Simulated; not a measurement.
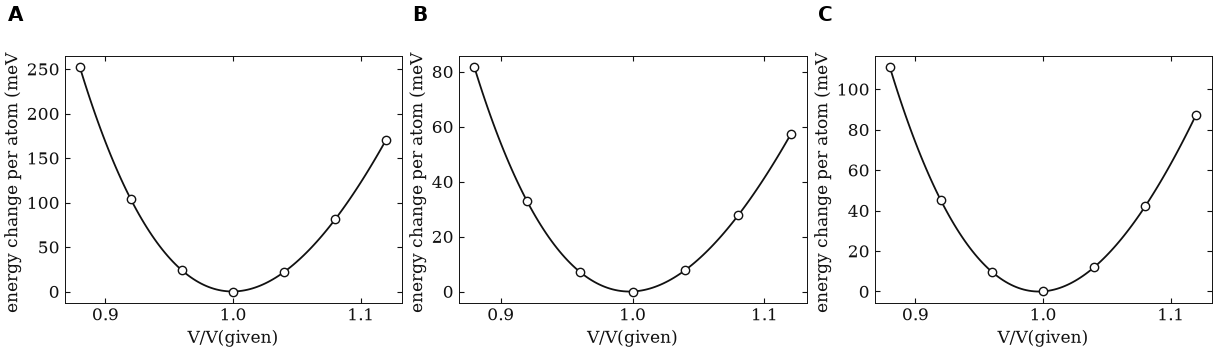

Each panel shows the energy change per atom against V/V(given) for one of these solids: Hf, Im-3m (No. 229), 23.0 Å³/atom; Sb, Im-3m (No. 229), 27.9 Å³/atom; W, P6_3/mmc (No. 194), 16.7 Å³/atom.

Method: plane-wave DFT, scalar-relativistic PAW made under PBE with cores redone for the functional, no dispersion; the given relaxed cell is scaled uniformly, energy at zero smearing counts from the unscaled cell, pressure at the given Fermi-Dirac smearing is positive in compression. Level: RPBE, no spin polarisation.

Question: Which panel belongs to which solid?

Answer: A is W (energy change per atom from 0 meV to 252 meV, V0 16.7 Å³/atom, B0 273 GPa); B is Sb (energy change per atom from 0.00 meV to 81.56 meV, V0 27.81 Å³/atom, B0 54 GPa); C is Hf (energy change per atom from 0 meV to 111 meV, V0 22.94 Å³/atom, B0 94.6 GPa).

Run times: 21 timed runs behind this (RPBE equation of state) took 0.92 to 4.9 s of wall time each (median 1.5 s), on 2 threads of Arm Neoverse V1. The hosts were shared, so the times are rough. The program was a development build.
